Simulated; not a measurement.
System: CdF₂, space group Fm-3m (No. 225) (cell built by us, not taken from a database).

Input file:
```
crystal:
  lattice:
    - [0.0, 2.6731, 2.6731]
    - [2.6731, 0.0, 2.6731]
    - [2.6731, 2.6731, 0.0]
  atoms:
    - { symbol: Cd, position: [0.0, 0.0, 0.0] }
    - { symbol: F, position: [0.25, 0.25, 0.25] }
    - { symbol: F, position: [0.75, 0.75, 0.75] }
basis:
  ecutwfc: 420
kpoints:
  mp_grid: { grid: [8, 8, 8] }
hamiltonian:
  xc: lda
scf:
  occupations: { method: fixed }
output:
  eigenvalues: true
phonons:
  method: dfpt
  dielectric: true
  rigid_motions: translations
  raman: true
  eigenvectors: true
```

Launched with:
```bash
dft run input.yaml --threads 1 --pin off --max-ram 2560MiB --backend cpu --events-out ev --progress --plain --runs-dir out
```

Calculation: optical phonons of an insulator on the approach to the zone centre along x, y and z with the field of polar modes, imaginary frequencies are negative; plane waves with PAW datasets. Level: LDA, no spin polarisation.

```csv
setting,value
wave cutoff,420 eV
k mesh,8×8×8
occupations,fixed
pressure,-3.3 GPa
```

What does the calculation give for the polar optical modes, transverse and longitudinal, approaching the zone centre along x?

The transverse (TO, twofold) lines lie at 218.1 and the longitudinal (LO) ones at 375.9 cm⁻¹, the same along x, y and z by the cubic symmetry.

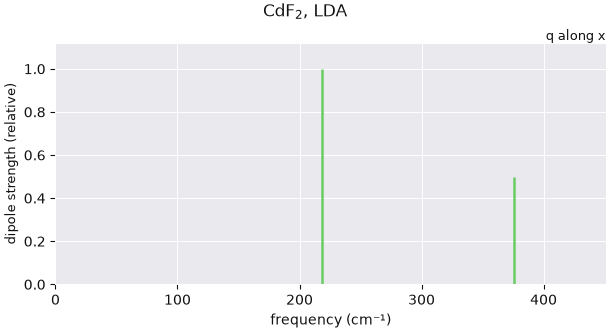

The spectrum is scaled to its strongest line.

The LDA phonon run behind this took 8.8 min on one thread of Intel Xeon at 2.5 GHz (Skylake/Cascade Lake), with a peak memory of 1.1 GiB. The host was shared, and the program was a development build.
